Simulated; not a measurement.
Run report: Eu, geometry relaxation (part 2 of 2)

Continued. System: Eu (P6₃/mmc, 4 atoms in the cell). Method: DFT, PBE, PAW with the program's default frozen-core files, scalar-relativistic, spin-polarised; cutoff 420 eV, 11×11×3 k-mesh, Fermi–Dirac smearing of 0.08 eV, collinear spins. The structure was built on a prototype by a generator; it need not be a known phase. Its volume is 0.69 times that of the source entry. It belongs to a series of runs on one base structure; here: dhcp relaxed under pressure, PAW files.

What the program printed, continued
```
SCF iter   1: F=—  HF=-35064.648681 eV  |F-HF|=—  |Δ(HF+E_count)|=         —  Δρ=1.18e-5 (↑1.18e-5 ↓7.74e-6)  dr2=1.09e-7  dr2_m=5.56e-8  M=29.525 μB ∫|m|=29.525 μB  β_m=0.65  ethr=3.66e-8  ⟨swp⟩=4.0  Hψ=26522  notcnv=0
preconditioner: auto → Kerker (q_TF=auto, 2.508 Å⁻¹)  [metal: Δε(μ)=0.008 eV  Ē_g=11.329 eV  σ=0.080 eV  W_gap=0.02  n_scr=38 (ndim 8)  ℏωp=27.1 eV  f_vac=0.000  D(μ)=6.56/eV (n_scr^D=64)]
spin=Collinear: Kerker preconditioning applied to the charge; magnetization (m = ρ↑ − ρ↓) channel mixes plain (no charge-response kernel on spin).
SCF iter   2: F=—  HF=-35064.648682 eV  |F-HF|=—  |Δ(HF+E_count)|=   3.50e-7  Δρ=9.60e-6 (↑9.60e-6 ↓3.09e-6)  dr2=9.48e-8  dr2_m=2.39e-8  M=29.525 μB ∫|m|=29.525 μB  β_m=0.64  ethr=1.61e-10  ⟨swp⟩=2.7  Hψ=6336  notcnv=0
SCF iter   3: F=—  HF=-35064.648682 eV  |F-HF|=—  |Δ(HF+E_count)|=   1.07e-8  Δρ=3.16e-6 (↑3.16e-6 ↓9.59e-7)  dr2=4.35e-9  dr2_m=3.70e-9  M=29.525 μB ∫|m|=29.525 μB  β_m=0.54  ethr=1.39e-10  ⟨swp⟩=2.0  Hψ=5696  notcnv=0
SCF iter   4: F=—  HF=-35064.648682 eV  |F-HF|=—  |Δ(HF+E_count)|=   9.01e-9  Δρ=6.50e-7 (↑6.50e-7 ↓6.47e-7)  dr2=3.29e-10  dr2_m=3.50e-10  M=29.525 μB ∫|m|=29.525 μB  β_m=0.77  ethr=6.39e-12  ⟨swp⟩=2.0  Hψ=5966  notcnv=0
SCF iter   5: F=—  HF=-35064.648682 eV  |F-HF|=—  |Δ(HF+E_count)|=   1.99e-9  Δρ=5.72e-7 (↑5.72e-7 ↓2.32e-7)  dr2=3.68e-10  dr2_m=6.87e-11  M=29.525 μB ∫|m|=29.525 μB  β_m=0.88  ethr=1.00e-12  ⟨swp⟩=2.0  Hψ=5979  notcnv=0
SCF iter   6: F=—  HF=-35064.648682 eV  |F-HF|=—  |Δ(HF+E_count)|=  9.02e-10  Δρ=4.27e-7 (↑4.27e-7 ↓1.14e-7)  dr2=1.61e-10  dr2_m=5.53e-11  M=29.525 μB ∫|m|=29.525 μB  β_m=0.94  ethr=1.00e-12  ⟨swp⟩=2.3  Hψ=5688  notcnv=0
SCF iter   7: F=—  HF=-35064.648682 eV  |F-HF|=—  |Δ(HF+E_count)|=  3.78e-10  Δρ=3.19e-7 (↑3.19e-7 ↓7.89e-8)  dr2=9.98e-11  dr2_m=3.12e-11  M=29.525 μB ∫|m|=29.525 μB  β_m=0.91  ethr=1.00e-12  ⟨swp⟩=1.5  Hψ=4628  notcnv=0
SCF iter   8: F=—  HF=-35064.648682 eV  |F-HF|=—  |Δ(HF+E_count)|=  2.04e-10  Δρ=1.55e-7 (↑1.55e-7 ↓4.36e-8)  dr2=2.62e-11  dr2_m=7.52e-12  M=29.525 μB ∫|m|=29.525 μB  β_m=0.96  ethr=1.00e-12  ⟨swp⟩=1.7  Hψ=5008  notcnv=0
SCF iter   9: F=—  HF=-35064.648682 eV  |F-HF|=—  |Δ(HF+E_count)|=  2.91e-11  Δρ=2.52e-8 (↑2.52e-8 ↓5.90e-9)  dr2=5.13e-13  dr2_m=1.73e-13  M=29.525 μB ∫|m|=29.525 μB  β_m=0.98  ethr=1.00e-12  ⟨swp⟩=1.8  Hψ=5192  notcnv=0
SCF iter  10: F=-35064.648682 eV  HF=-35064.648682 eV  |F-HF|=0.00e0  |Δ(HF+E_count)|=    0.00e0  Δρ=9.50e-8 (↑9.50e-8 ↓7.77e-9)  dr2=8.35e-12  dr2_m=2.32e-12  M=29.525 μB ∫|m|=29.525 μB  ethr=1.00e-12  ⟨swp⟩=4.5  Hψ=14561  notcnv=0
SCF 4 converged in 10 iterations: F = -35064.648682 eV  dr2 = 8.35e-12
relax step   4: F+E_penalty+E_count = -35064.64868156 eV  Δ(F+E_penalty+E_count) = +4.384e-4 eV  max|allowed force component| = 2.776e-17 eV/Å  Δτ_max = 0.0000 Å  P = +11.002 GPa  Ω = 112.750 Å³  stress off target by 9.85e-3 GPa  SCF on the basis re-selected at this cell (its energy is not comparable with the rows above)  (10 SCF iters)
```

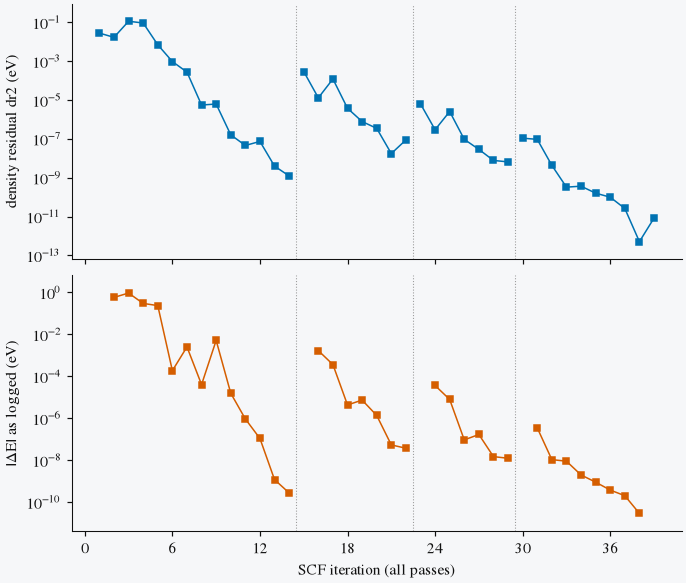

**Figure 1.** Convergence of the self-consistent field: density residual dr2 and size of the energy change against the SCF iteration. The dotted lines part the SCF passes of the relaxation: geometry steps, rejected trials and re-solves on a re-selected basis. The passes take 14, 8, 7 and 10 iterations.

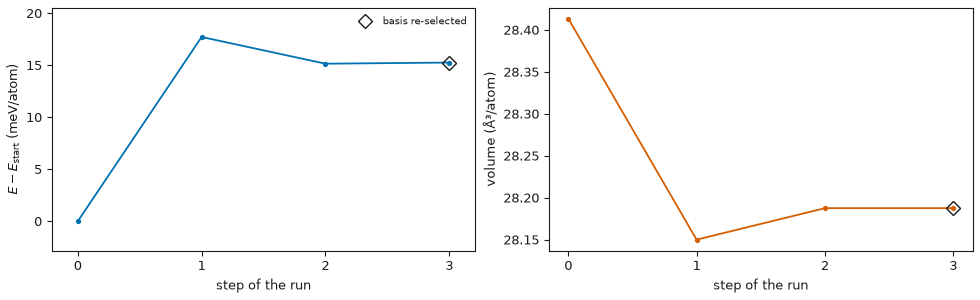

**Figure 2.** Progress of the relaxation, step by step (the first geometry is step 0 here and step 1 in the log). After 2 geometry steps the energy has risen by 15.1 meV per atom. All forces vanish by symmetry, so only the cell relaxes. The pressure goes from 10.64 to 11.00 GPa. The atoms keep their places relative to the cell (all moves are under 0.005 Å). Cell: a = b 3.431 → 3.424 Å (−0.2 %), c 11.150 → 11.106 Å (−0.4 %). Volume −0.8 %. Among the contacts that change: Eu1–Eu3 3.420 → 3.408 Å, Eu1–Eu1 3.431 → 3.424 Å. The space group stays P6_3/mmc (No. 194). A last SCF at the same geometry on a re-selected plane-wave basis shifts the energy by +0.1 meV per atom. (Atoms are counted from 1 in the order of the input.)

```
basis re-selected at this cell: Δ(F+E_penalty+E_count) = +4.384e-4 eV, ΔP = +0.000 GPa vs the last step (what re-selecting the basis moved, of the pressure what is left beyond the Pulay correction that the steps carried, after the strain that the cell walked since its last selection, with what the two solves' SCF thresholds leave and, on support functions, any second-order correction that the steps lacked; it is no measure of the basis error at this ecutwfc). This SCF's stress stands 9.85e-3 GPa from its target on what of the cell is left free (relax.cell.stress_tol is 3.00e-2 GPa) and its largest allowed force component is 2.78e-17 eV/Å (relax.f_tol is 5.00e-3 eV/Å): within both
SCF converged after 10 iterations
Magnetization: 29.5253 μB (48.7627 up, 19.2373 down)
Absolute magnetization: 29.5253 μB (∫|ρ↑−ρ↓|, with the PAW one-centre terms)
Spin contamination: 0.0295 ħ² per cell (⟨S²⟩ above its minimum at these occupations)
Per-site moments (μB) at R_I (Å): [(7.039038836476759, 1.405946878598998), (7.039038836476758, 1.4059468785989975), (7.016013399126552, 1.405946878598998), (7.016013399126552, 1.4059468785989975)]
Free energy (F): -35064.648682 eV
Harris-Foulkes:  -35064.648682 eV  (|F-HF|=0.00e0)
Internal energy: -35064.493538 eV  (E = F + TS)
E sigma→0 (E₀):  -35064.571110 eV
Entropy (-TS):   -0.155143 eV (-38.786 meV/atom)
Fermi energy:    14.351195 eV
--- Per-component energies (eV) ---
  E_band       = 177.145994
  E_kinetic    = 1442.309316
  E_local      = -6983.056067  (includes V_loc(G=0)·N_el)
  E_nonlocal   = 1850.151450
  E_hartree    = 2778.466289
  E_xc         = -725.542615
  E_vxc        = -833.513723  (∫ρ·V_xc dr)
  E_paw        = -25528.137540  (= ΣΔE_a)
  E_vpaw       = -855.677852  (= ΣTr[D̂ρ^β])
  E_aug_tail   = -0.000000  (compensation charges beyond the density's cutoff)
  E_ewald      = -7898.684369
  E_smearing   = -0.155143  (= −TS)
  E_closure    = 0.000000  (closes the sum)
  Σ components = -35064.648682   (vs F -35064.648682, Δ=0.00e0)
--- Forces (eV/Å), atoms counted from 1 ---
  atom   1  Eu    -0.00000000    -0.00000000     0.00000000
  atom   2  Eu    -0.00000000    -0.00000000    -0.00000000
  atom   3  Eu    -0.00000000     0.00000000     0.00000000
  atom   4  Eu     0.00000000    -0.00000000     0.00000000
  max |Σ_I F_I| component: 4.63e-18 eV/Å
--- Stress (GPa, compression-positive) ---
       11.007472       0.000000       0.000000
        0.000000      11.007472       0.000000
        0.000000       0.000000      10.990154
  P = ⅓ Tr σ = 11.0017 GPa (110.017 kbar)
--- Band table (eV; the first three rows and the last of 64) ---
  k-point 0 ↑: bands = ["-27.1073", "-27.0257", "-27.0105", "-26.9268", "-6.6306", "-5.9306", "-5.9235", "-5.3332", "-5.3332", "-5.2478", "-5.2478", "-5.2253", "-5.2253", "-5.1377", "-5.1377", "-5.1260", "9.5701", "11.2644", "11.3019", "11.9368", "13.4275", "13.4706", "13.5318", "13.5901", "13.6055", "13.6583", "13.6908", "13.6908", "13.7110", "13.7110", "13.7464", "13.7633", "13.7633", "13.7878", "13.7878", "13.8356", "13.8356", "13.8401", "13.8401", "13.8592", "13.9849", "13.9849", "13.9951", "13.9951", "13.9954", "13.9973", "14.0126", "14.0145", "15.5567", "15.5614", "16.1047", "16.1047", "16.1735", "16.1735", "16.3937", "16.7478", "16.7631", "16.7631", "16.9017"]
  k-point 1 ↑: bands = ["-27.0956", "-27.0635", "-26.9723", "-26.9391", "-6.5408", "-6.2888", "-5.5412", "-5.3206", "-5.3206", "-5.2861", "-5.2861", "-5.2405", "-5.1865", "-5.1865", "-5.1509", "-5.1509", "9.8191", "10.4805", "11.8022", "11.9320", "13.4590", "13.4671", "13.5177", "13.5702", "13.6771", "13.6823", "13.7007", "13.7007", "13.7187", "13.7187", "13.7359", "13.7359", "13.7547", "13.7547", "13.7559", "13.8318", "13.8830", "13.8830", "13.8868", "13.8868", "13.9585", "13.9585", "13.9633", "13.9633", "13.9959", "13.9968", "14.0131", "14.0140", "15.7445", "15.8221", "16.2081", "16.2081", "16.2097", "16.2745", "16.2745", "16.3723", "16.6183", "16.6183", "16.7222"]
  k-point 2 ↑: bands = ["-27.0954", "-27.0168", "-27.0016", "-26.9211", "-6.5928", "-5.9416", "-5.9357", "-5.4277", "-5.3627", "-5.3155", "-5.2978", "-5.2690", "-5.2464", "-5.2350", "-5.1500", "-5.1404", "9.8290", "11.4925", "11.5289", "12.1736", "13.3975", "13.4559", "13.5160", "13.5613", "13.5965", "13.6429", "13.6854", "13.6956", "13.7031", "13.7170", "13.7534", "13.7725", "13.7751", "13.7895", "13.7969", "13.8202", "13.8265", "13.8376", "13.8526", "13.8716", "13.9563", "13.9671", "13.9698", "13.9744", "13.9755", "13.9838", "13.9847", "13.9974", "15.3172", "15.4487", "15.8390", "15.8831", "16.2225", "16.3586", "16.3831", "16.4978", "16.8200", "16.9775", "17.0271"]
  k-point 31 ↓: bands = ["-23.7817", "-23.7779", "-23.7644", "-23.7608", "-4.0705", "-4.0513", "-3.9575", "-3.8971", "-3.7239", "-3.6914", "-3.5800", "-3.4762", "-3.2254", "-3.1048", "-3.0509", "-3.0028", "14.0369", "14.1547", "14.8717", "14.9424", "15.2423", "15.2465", "15.4828", "15.6076", "16.6230", "16.7723", "16.7956", "17.0721", "17.8694", "17.8839", "17.9852", "17.9915", "18.1298", "18.1690", "18.2684", "18.2809", "18.3343", "18.3403", "18.4209", "18.4610", "18.5900", "18.6277", "18.6469", "18.6679", "18.6883", "18.6924", "18.6967", "18.6996", "18.7038", "18.7095", "18.7212", "18.7289", "18.7602", "18.7629", "18.8337", "18.8626", "19.4563", "19.5978", "20.4157"]
--- Relaxed structure (3 steps of the walk, 3 accepted, 1 SCFs on fresh bases) ---
  F+E_penalty+E_count = -35064.64868156 eV   max|allowed force component| = 2.776e-17 eV/Å   (the final SCF, on the basis selected at the relaxed cell)
  cell:  # Å, volume = 112.7502 Å³
    - [3.4237952465593238, 0.0, 0.0]
    - [-1.7118976232796619, 2.9650936608767804, 0.0]
    - [0.0, 0.0, 11.106346388900889]
  atoms:
    - { symbol: Eu, position: [3.349457971891474e-35, 1.5530158342957547e-35, 4.498164431368124e-38] }
    - { symbol: Eu, position: [2.41383977016653e-35, 1.5530158342957547e-35, 0.5] }
    - { symbol: Eu, position: [0.3333333333333333, 0.6666666666666667, 0.25] }
    - { symbol: Eu, position: [0.6666666666666667, 0.3333333333333333, 0.7499999999999998] }
```

Trajectory as extended XYZ (Å, eV, eV/Å), 4 frames, from step=1 to step=4
```
4
Lattice="3.4308 0.0000 0.0000 -1.7154 2.9711 0.0000 0.0000 0.0000 11.1500" Properties=species:S:1:pos:R:3:forces:R:3 step=1 energy=-35064.70970 pressure_GPa=10.64
Eu    0.0000    0.0000    0.0000    0.0000   0.0000   0.0000
Eu    0.0000    0.0000    5.5750    0.0000   0.0000   0.0000
Eu    0.0000    1.9808    2.7875    0.0000   0.0000   0.0000
Eu    1.7154    0.9904    8.3625    0.0000   0.0000   0.0000
4
Lattice="3.4218 0.0000 0.0000 -1.7109 2.9634 0.0000 0.0000 0.0000 11.1043" Properties=species:S:1:pos:R:3:forces:R:3 step=2 energy=-35064.63885 pressure_GPa=11.06
Eu    0.0000    0.0000    0.0000    0.0000   0.0000   0.0000
Eu    0.0000    0.0000    5.5522    0.0000   0.0000   0.0000
Eu    0.0000    1.9756    2.7761    0.0000   0.0000   0.0000
Eu    1.7109    0.9878    8.3282    0.0000   0.0000   0.0000
4
Lattice="3.4238 0.0000 0.0000 -1.7119 2.9651 0.0000 0.0000 0.0000 11.1063" Properties=species:S:1:pos:R:3:forces:R:3 step=3 energy=-35064.64912 pressure_GPa=11.00
Eu    0.0000    0.0000    0.0000    0.0000   0.0000   0.0000
Eu    0.0000    0.0000    5.5532    0.0000   0.0000   0.0000
Eu    0.0000    1.9767    2.7766    0.0000   0.0000   0.0000
Eu    1.7119    0.9884    8.3298    0.0000   0.0000   0.0000
4
Lattice="3.4238 0.0000 0.0000 -1.7119 2.9651 0.0000 0.0000 0.0000 11.1063" Properties=species:S:1:pos:R:3:forces:R:3 step=4 energy=-35064.64868 pressure_GPa=11.00
Eu    0.0000    0.0000    0.0000    0.0000   0.0000   0.0000
Eu    0.0000    0.0000    5.5532    0.0000   0.0000   0.0000
Eu    0.0000    1.9767    2.7766    0.0000   0.0000   0.0000
Eu    1.7119    0.9884    8.3298    0.0000   0.0000   0.0000
```

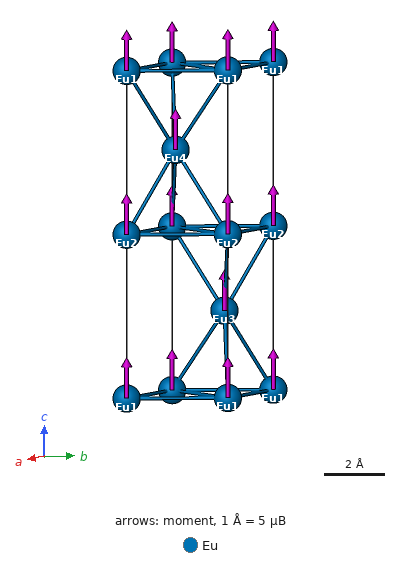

**Figure 3.** Magnetic moments of the sites as pink arrows (ball-and-stick view of the cell of the calculation, seen at an oblique angle; atoms are numbered from 1 in the order of the input); small moments hardly show. The run is collinear, so the axis drawn is arbitrary. Site moments: Eu1, Eu2 (7.04 μB); Eu3, Eu4 (7.02 μB). They are counted near the atoms and needn't add up to the moment of the cell.

This output came from the following input.

The input
```yaml
crystal:
  lattice:
    - [3.4307618586, 0.0, 0.0]
    - [-1.7153809293, 2.9711269238, 0.0]
    - [0.0, 0.0, 11.1499760403]
  atoms:
    - { symbol: Eu, position: [0.0, 0.0, 0.0], spin: 7.0 }
    - { symbol: Eu, position: [0.0, 0.0, 0.5], spin: 7.0 }
    - { symbol: Eu, position: [0.3333333333, 0.6666666667, 0.25], spin: 7.0 }
    - { symbol: Eu, position: [0.6666666667, 0.3333333333, 0.75], spin: 7.0 }
magnetization:
  spin_polarized: true
kpoints:
  mp_grid: { grid: [11, 11, 3] }
scf:
  occupations: { method: fermi_dirac, width: 0.08 }
hamiltonian:
  xc: pbe
  pseudopotentials: { kind: paw }
output:
  forces: true
  stress: true
  eigenvalues: true
relax:
  f_tol: 0.005
  max_steps: 40
  cell: { p_target: 11.0, stress_tol: 0.03 }
```

Launched with:
```bash
dft run input.yaml --threads 2 --pin off --max-ram 7168MiB --backend cpu --events-out ev --progress --plain --runs-dir out
```

Results in brief

| quantity | value |
| --- | --- |
| outcome | converged |
| space group (tolerance 0.01 Å) | P6₃/mmc (194) |
| electrons treated | 68 |
| free energy | −35064.6487 eV |
| Fermi energy | 14.351 eV |
| net moment of the cell | 29.53 μB |
| integrated absolute moment | 29.53 μB |
| pressure | 11.00 GPa |
| final volume | 112.75 Å³ |
| largest force (length of the vector) at the end | under 0.001 eV/Å |
| final cell | a = 3.424 Å, b = 3.424 Å, c = 11.106 Å, α = 90.00°, β = 90.00°, γ = 120.00° |
| hardware | 2 threads of Arm Neoverse V1, 24 GiB of memory available, shared host |
| wall time | 73 s (CPU time 2.3 min) |
| peak memory | 0.61 GiB |

Remarks

The cell was relaxed to the target pressure of the input; what is minimised is then the enthalpy E + pV.
